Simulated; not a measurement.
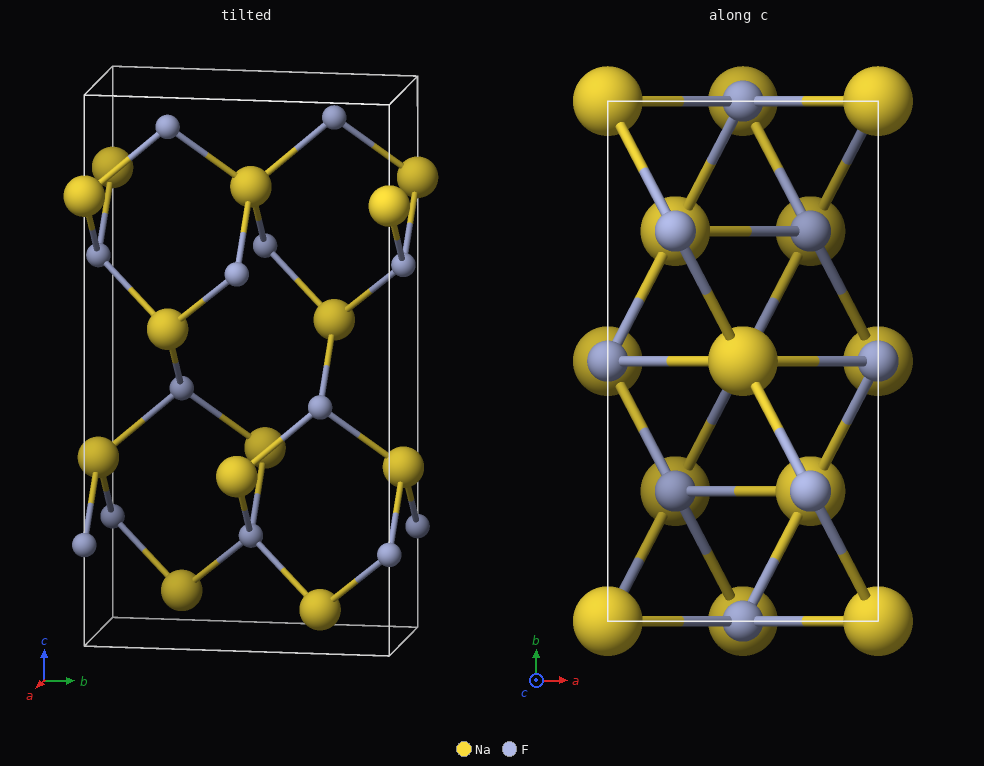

View slightly off an axis and along the c axis, drawn as a ball-and-stick model. Thin lines show the conventional unit cell, with boundary atoms drawn in all their periodic places.

NaF, space group Fdd2 (No. 43), a = 3.300 Å, b = 6.349 Å, c = 11.485 Å, α = 90.00°, β = 90.00°, γ = 90.00°. The initial geometry was a structure type filled with these elements by a generator (whether the compound takes this form wasn't checked). Earlier steps of the study may have refined or changed the cell and positions. A calculation with the program used it as input.

This one geometry was computed with an electronic-structure code (DFT, plane waves, PAW) at four levels of theory: PBE, LDA, r2SCAN and HSE06.

Which level gives the highest pressure at this volume, and what does that say about its equilibrium volume?

Highest: PBE (0.0 GPa), which points to the largest equilibrium volume. Lowest, with the smallest volume: LDA (-4.5 GPa). Levels within 0.5 GPa of each other can't be told apart.

How does the band gap change with the level of theory?

LDA: a gap of 5.08 eV, direct; PBE: a gap of 5.38 eV, direct; r2SCAN: a gap of 6.12 eV, direct; HSE06: a gap of 7.44 eV, direct.

Collect the results in a table.

| level | cutoff (eV) | k-mesh of the run's cell | gap (eV) | pressure (GPa) |
| --- | --- | --- | --- | --- |
| PBE | 420 | 8×8×8 | 5.38 | 0.0 |
| LDA | 420 | 8×8×8 | 5.08 | -4.5 |
| r2SCAN | 500 | 8×8×8 | 6.12 | -2.3 |
| HSE06 | 420 | 6×6×6 | 7.44 | -1.3 |

Gaps are taken on the k-mesh, the band path or extra points of each run.

Wall times with 4 atoms in the input: LDA single point, 70 s; PBE single point, 70 s; r2SCAN single point, 2.2 min; HSE06 single point, 11 min. They ran on one thread of Arm Neoverse V2. Launch command: `dft run input.yaml --threads 1 --pin off --max-ram 3072MiB --backend cpu --events-out ev --progress --plain --runs-dir out`. The times give a sense of scale, and aren't a controlled comparison. The hosts were shared, and the program was a development build.
